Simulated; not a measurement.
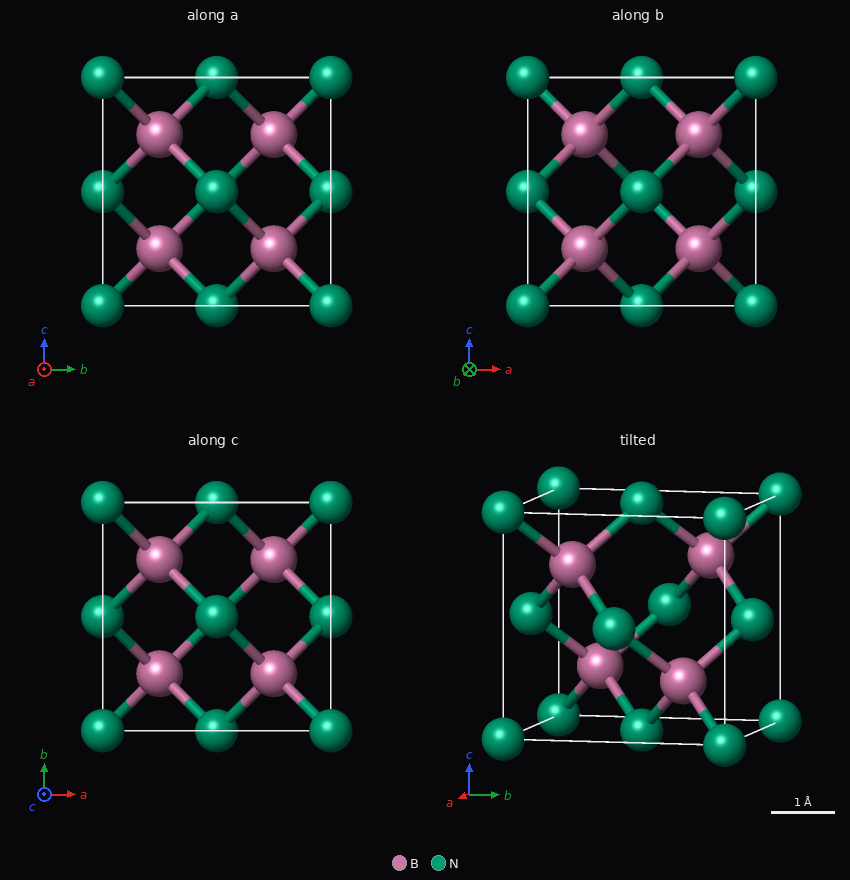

View along the a axis, along the b axis, along the c axis and slightly off an axis, drawn as a ball-and-stick model. The conventional unit cell is outlined; an atom on or near a face, edge or corner is repeated at each equivalent position.

Lattice parameters: a = 3.6247 Å, b = 3.6247 Å, c = 3.6247 Å, α = 90.000°, β = 90.000°, γ = 90.000°.

> Give the atomic positions as a CIF with its space group and independent sites.

```cif
data_structure
_symmetry_space_group_name_H-M 'F -4 3 m'
_symmetry_Int_Tables_number 216
_cell_length_a 3.6247
_cell_length_b 3.6247
_cell_length_c 3.6247
_cell_angle_alpha 90.000
_cell_angle_beta 90.000
_cell_angle_gamma 90.000
_cell_volume 47.62
loop_
_atom_site_label
_atom_site_type_symbol
_atom_site_symmetry_multiplicity
_atom_site_Wyckoff_symbol
_atom_site_fract_x
_atom_site_fract_y
_atom_site_fract_z
_atom_site_occupancy
B1 B 4 c 0.2500 0.7500 0.7500 1
N1 N 4 a 0.0000 0.5000 0.5000 1
```

Its origin is a structure based on an entry of the Crystallography Open Database. Earlier steps of the study may have refined or changed the cell and positions. It was run through an electronic-structure code as a DFT input.

Run time: the run behind this (2 atoms in its input, 2 SCF iterations) needed 5.8 s on one thread of Arm Neoverse N1, with a peak memory of 0.27 GiB. Command: `dft run input.yaml --threads 1 --pin off --max-ram 2560MiB --backend cpu --events-out ev --progress --plain --runs-dir out`. The host was shared with other jobs. The program was a development build.
